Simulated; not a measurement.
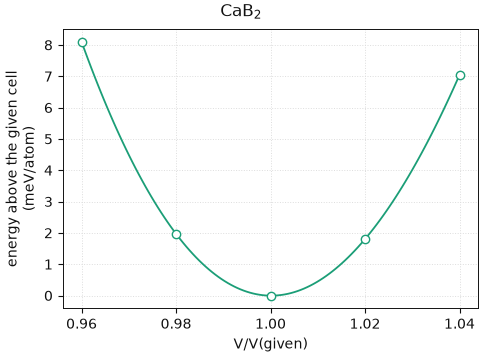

The picture above shows the energy above the given cell against V/V(given) for CaB₂, space group P6/mmm (No. 191) (cell built by us, not taken from a database).

Cell as given: a = 3.200 Å, b = 3.200 Å, c = 4.024 Å, α = 90.00°, β = 90.00°, γ = 120.00°; 3 atoms.

How it was computed, with an electronic-structure code: plane-wave density functional theory, PAW datasets, Gaussian smearing 0.05 eV: equation of state, the given cell scaled in volume with shape and atoms relaxed at each volume (as far as symmetry leaves them free); third-order Birch-Murnaghan fit. Level: PBEsol, no spin polarisation.

- PAW set: soft_2
- wave cutoff: 420 eV
- k mesh: 12×12×8

V(given) is 11.89 Å³/atom.

Q: How stiff is the solid, and where is its volume at rest?

A: A third-order Birch–Murnaghan fit gives V0 = 11.89 Å³/atom, B0 = 127 GPa and B′ = 3.8.

Q: Is there a gap?

A: No, the levels on the k mesh show a metal at every point.

Wall-clock times with 3 atoms in the input, where recorded: PBEsol fixed-volume relaxation (4 runs), 1.9 to 2.8 s each; PBEsol single point, 3.3 s. They ran on 4 threads (processor not recorded). Each time covers all that its run computed. The program was a development build.
